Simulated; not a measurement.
Read the following structure.

```
CELL_PARAMETERS angstrom
3.53519 0.00000 0.00000
0.00000 3.53519 0.00000
0.00000 0.00000 3.53519
ATOMIC_POSITIONS crystal
Lu 0.00000 0.00000 0.00000
Au 0.50000 0.50000 0.50000
```

### What does this file describe?

The formula is LuAu. The atoms follow space group Pm-3m (No. 221); the Bravais lattice is primitive cubic. In terms of structure types, this is caesium chloride (CsCl, B2) type. Content of the cell: 1 Lu, 1 Au (Z = 1). The coordination shell of Lu holds eight Au in a cubic arrangement at 3.06 Å. Au is coordinated by eight Lu in a cubic arrangement at 3.06 Å. The bonds build a three-dimensional framework.

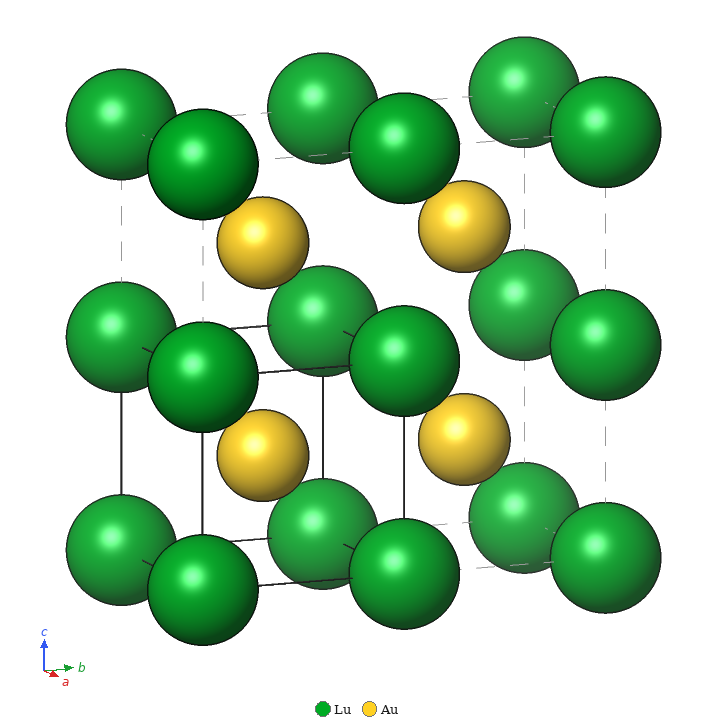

This spheres-only model is shown slightly off an axis. A 1×2×2 array of cells is drawn; the conventional unit cell has the solid edges.

Provenance: a structure type known for this compound. Earlier steps of the study may have refined or changed the cell and positions. It was run through an electronic-structure code as a DFT input.

The r2SCAN single point behind this (2 atoms in its input) took 7.4 s of wall time on 2 threads of Arm Neoverse V1, with a peak memory of 0.46 GiB. The host was shared, so the time is rough. The program was a development build.
